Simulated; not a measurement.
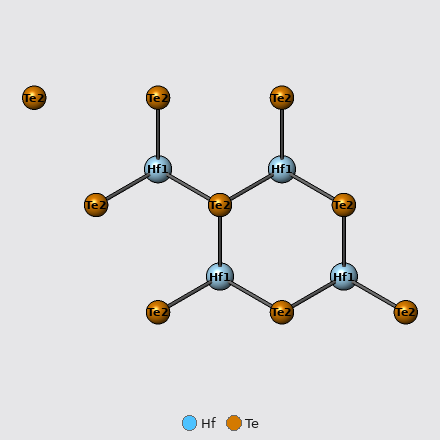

The system is Br on a two-dimensional sheet of HfTe₂ of the 1H type (3 atoms of substrate and one adsorbate in a 1 × 1 cell); the picture shows it without the atoms that are moved over the map. 
- Br is moved over the surface cell; relaxed at each place: the height of the adsorbate's atoms; substrate rigid; the origin of the map has the adsorbate above Te2.
- Places are given modulo a cell vector. The map is drawn in real space over the plane of the surface.
- The grid has 6 × 6 points; 10 points were computed and 26 follow by symmetry.
- Energies are in meV, from the lowest grid point.
- The magnetic moment jumps between some neighbouring points. With one adsorbate in each 1 × 1 cell, its nearest image is 3.9 Å away, so neighbouring adsorbates interact.
- The calculation used an electronic-structure code, DFT PBE+D3(BJ), scalar-relativistic, plane waves, PAW. Settings: cutoff 420 eV, k-mesh 9×9×1, gaussian smearing 0.05 eV, spin-polarised.

Range: position of Br4 along the first surface vector from 0.000 to 0.833; position of Br4 along the second surface vector from 0.000 to 0.833.

What landscape does the calculation give?

Answer. The lowest grid point is at the top site over a surface Te atom, (0/6, 0/6) of the cell vectors. The highest grid point, a threefold hollow over a second-layer Hf atom, (4/6, 2/6) of the cell vectors, lies 309 meV above the lowest. At the lowest point the adsorbate has 1 Te at 2.56 Å as nearest neighbours, at the highest 3 Te at 3.20 Å. Its relaxed height above the top atom is 2.56 Å at the lowest and 2.29 Å at the highest point.

```csv
"second ↓, first →",0/6,1/6,2/6,3/6,4/6,5/6
5/6,10,5,97,97,5,10
4/6,50,97,191,97,50,53
3/6,183,97,97,183,198,198
2/6,50,5,50,198,309,198
1/6,10,10,53,198,198,53
0/6,0,10,50,183,50,10
```

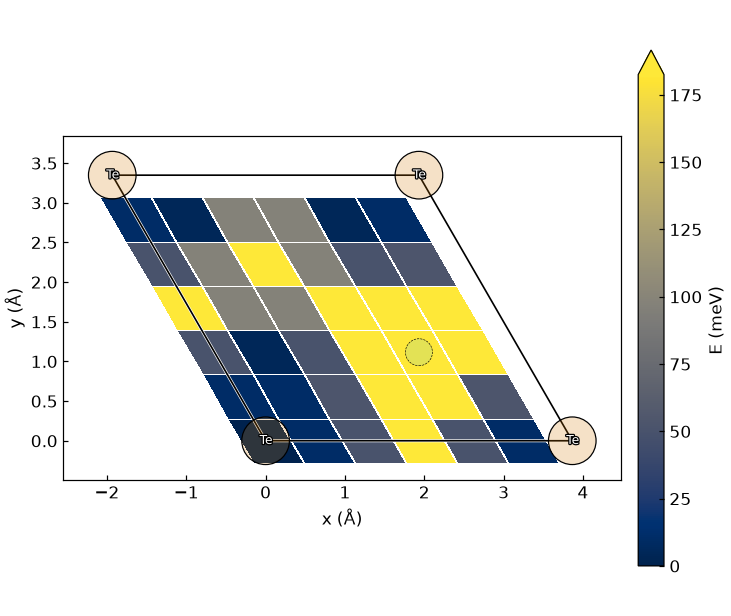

Drawn: one coloured cell a grid point, labelled circles for the atoms of the top layer and small ones for the second layer, the outline of one cell of the plane, one colour for all values above the top of the scale.

Each point was launched as `dft run input.yaml --threads 2 --pin off --max-ram 6144MiB --backend cpu --events-out ev --progress --plain --runs-dir out`. The whole map (10 points run) took 53 min on 2 threads of Arm Neoverse N1, with other jobs on the host.

PAW datasets: the set soft_1.
